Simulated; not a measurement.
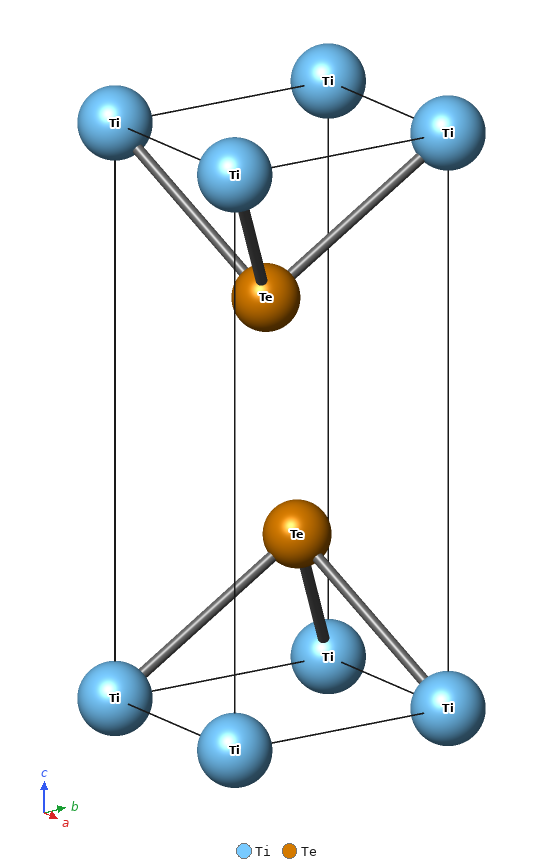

A ball-and-stick picture of a crystal structure, seen slightly off an axis. The frame is the unit cell; atoms at its boundary are shown with their periodic copies.

Unit-cell dimensions: a = 3.693 Å, b = 3.645 Å, c = 6.450 Å, α = 90.00°, β = 90.00°, γ = 118.71°.

Pairs joined by sticks: Te–Ti up to 3.43 Å (cut-off distances).

> What composition does the cell have?

TiTe₂. The cell holds 1 Ti, 2 Te, counting shared atoms by their share.

> What are the neighbours of Te?

Each Te has three Ti in a trigonal pyramidal arrangement at about 2.7 Å.

> Describe the bonded network.

The contacts within bonding distance build TiTe2 layers parallel to (001).

> What structure would it have without the distortion?

Strictly the space group is P-1 (No. 2, within 0.01 Å). It is a distorted form of a primitive hexagonal structure, space group P-3m1 (No. 164) within 0.25 Å: cadmium iodide (CdI₂, 1T) type.

The cell started as a structure type known for this compound. The cell was then strained or its atoms displaced on purpose. A calculation with the program used it as input.

Time and hardware: the PBEsol single point behind this (3 atoms in its input) took 13 s (wall time) on 4 threads (processor not recorded). The program was a development build.
